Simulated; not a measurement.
System: Ta.

Method: a formula put on the sites of a structure type, uncorrected energy per atom over the elements' standard states (H N O F Cl as gases), plane-wave PAW DFT, cell and atoms relaxed at 0 K and 0 GPa, spin start parallel or as listed, metals to 4 meV/atom. Level: PBE, no spin polarisation.

```
    setting   value
wave cutoff  420 eV
```

The names give the starting types; a cell can relax into another structure.

Describe the result: the energy above the element's standard state of each starting structure type. The cases: lonsdaleite type; K type; alpha-gallium type.

The lowest is alpha-gallium type, at 0.409 eV/atom; the next, K type, is 0.606 eV/atom higher.

```csv
starting structure type,energy above the element's standard state (eV/atom),volume per atom (Å³),final space group number
lonsdaleite type,1.891,25.21,191
K type,1.015,21.20,123
alpha-gallium type,0.409,19.12,69
```

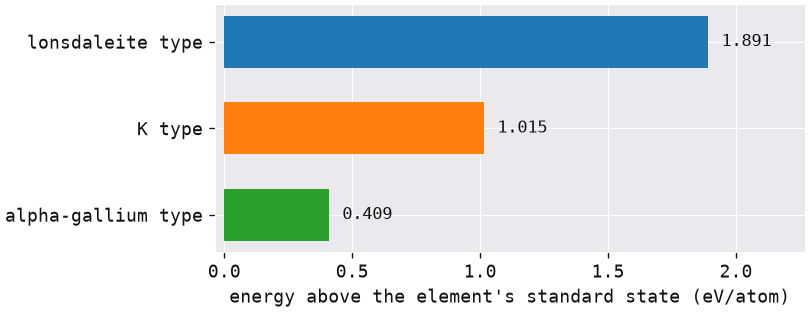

Run times: 3 timed runs behind this (PBE cell relaxation; inputs of 2 to 5 atoms) needed 34 s to 4 min of wall time each, on one thread (processor not recorded). The program was a development build.
